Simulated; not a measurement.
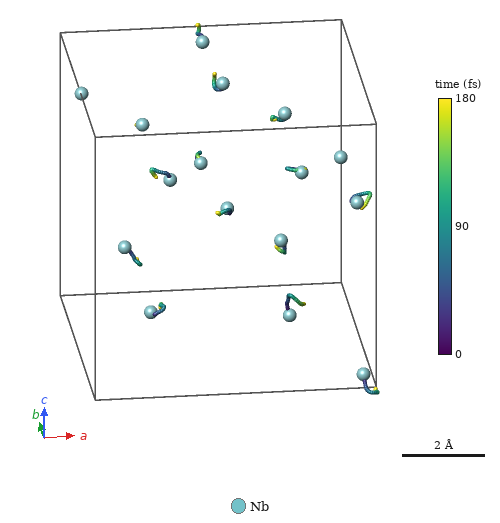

A Born-Oppenheimer molecular dynamics run of a 16-atom cell of Nb, 180 fs long. It starts from the last geometry of an earlier run, with fresh velocities. Dots mark each atom's position at evenly spaced times, coloured by time; spheres stand at the starting positions. Seen from a free direction in the simulation cell.

Method: DFT r2SCAN-D3(BJ), scalar-relativistic, plane waves, PAW. Run with plane-wave cutoff 500 eV; k-point mesh 2 × 2 × 2; Fermi-Dirac smearing 0.17 eV; volume 1.15 times that of the reference cell; Langevin thermostat (NVT); set temperature 1600 K, then to 300 K over 45 steps, then to 300 K over 15 steps; time step 3 fs; friction 0.02 per fs.

Input file:
```yaml
crystal:
  lattice:
    - [6.914751, 0.0, 0.0]
    - [0.0, 6.914751, 0.0]
    - [0.0, 0.0, 6.914751]
  atoms:
    - { symbol: Nb, position: [-0.04296674, 0.02416456, 0.04196983] }
    - { symbol: Nb, position: [0.50043768, -0.04393863, -0.04273147] }
    - { symbol: Nb, position: [0.00559548, 0.43944943, -0.00882826] }
    - { symbol: Nb, position: [-0.00548726, -0.02316002, 0.48639796] }
    - { symbol: Nb, position: [0.22674682, 0.23306836, 0.23078563] }
    - { symbol: Nb, position: [0.51453511, 0.48880786, -0.01533781] }
    - { symbol: Nb, position: [0.49887656, -0.00764229, 0.48271978] }
    - { symbol: Nb, position: [0.72493134, 0.27010066, 0.17969433] }
    - { symbol: Nb, position: [-0.00792146, 0.48630734, 0.50902308] }
    - { symbol: Nb, position: [0.19506931, 0.72816921, 0.28228644] }
    - { symbol: Nb, position: [0.29860598, 0.25911113, 0.71999944] }
    - { symbol: Nb, position: [0.53918018, 0.55982407, 0.48041726] }
    - { symbol: Nb, position: [0.75309384, 0.74220012, 0.27510657] }
    - { symbol: Nb, position: [0.76515101, 0.24928496, 0.72927691] }
    - { symbol: Nb, position: [0.25849004, 0.73037317, 0.74483162] }
    - { symbol: Nb, position: [0.76841016, 0.75634532, 0.75164572] }
basis:
  ecutwfc: 500.0
kpoints:
  mp_grid: { grid: [2, 2, 2] }
hamiltonian:
  xc: r2scan
  dispersion: d3bj
scf:
  occupations: { method: fermi_dirac, width: 0.17 }
  lower_state_search: "off"
md:
  timestep: 3
  n_steps: 60
  ensemble: nvt_langevin
  temperature: 1600.0
  initial_velocities: maxwell_boltzmann
  seed: 822948
  friction: 0.02
  temperature_schedule:
    - { n_steps: 45, end_temperature: 300.0 }
    - { n_steps: 15, end_temperature: 300.0 }
```

Launched with:
```bash
dft run input.yaml --threads 4 --pin off --max-ram 10240MiB --backend cpu --events-out ev --progress --plain --runs-dir out
```

### How do the atoms move?

In the second half of the run the atoms are, in the root-mean-square, this far from where they began (common drift taken out): Nb 0.39 Å. The run lasts only 180 fs, too short to tell vibration from diffusion.

Limits of the set-up: the k-point mesh may be coarse for a cell with partly filled bands.

Cost: 32 min on 4 threads of Arm Neoverse N1, on a shared host, peak memory 2.2 GiB.
